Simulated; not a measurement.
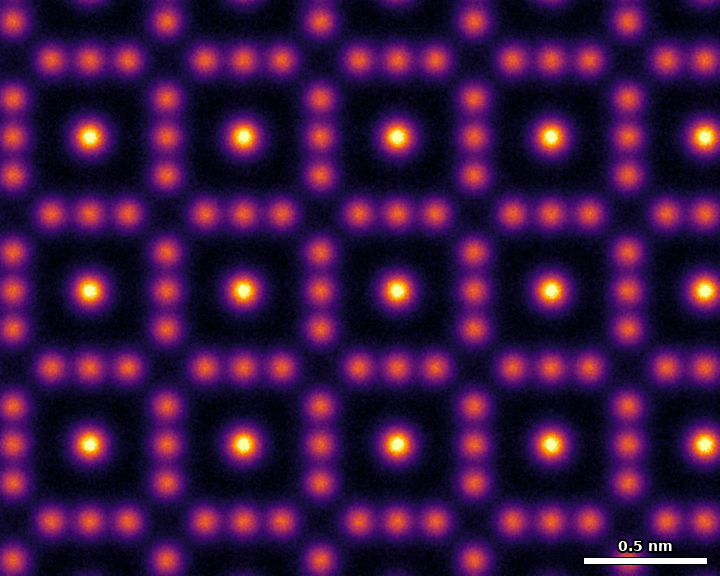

iDPC-like image of a crystal. Simulated as the projected potential of neutral atoms (B = 0.8 Å²) blurred by a 0.64 Å probe, the thin-sample limit of integrated differential phase contrast. The display is stretched by a gamma of 0.8; percentages refer to the linear signal. Shot noise was added.

What two-dimensional lattice does the image show, and how large is its cell?

The pattern repeats on a square net with a repeat of 6.3 Å.

Which plane group does this projection have?

p4mm: fourfold points with mirror lines through them along the axes and the diagonals.

How many columns does the smallest repeating cell hold, and how many levels of brightness?

7 columns in the primitive cell of 40.2 Å², with 2 levels of brightness (about 100, 50 % of the brightest, counted from the darkest point).

The crystal is In (Pm-3n, No. 223) seen along [001]. Atomic positions: the geometry relaxed with DFT, BLYP, plane waves (420 eV) with PAW, scalar-relativistic; the starting structure was generated, so it need not be a known form of this composition.

Time and hardware: the BLYP relaxation behind this (8 atoms in its input) needed 11 s (wall time) on 4 threads of Arm Neoverse V2, with a peak memory of 0.81 GiB. Launch command: `dft run input.yaml --threads 4 --pin off --max-ram 8192MiB --backend cpu --events-out ev --progress --plain --runs-dir out`. The host was shared with other jobs. The program was a development build.
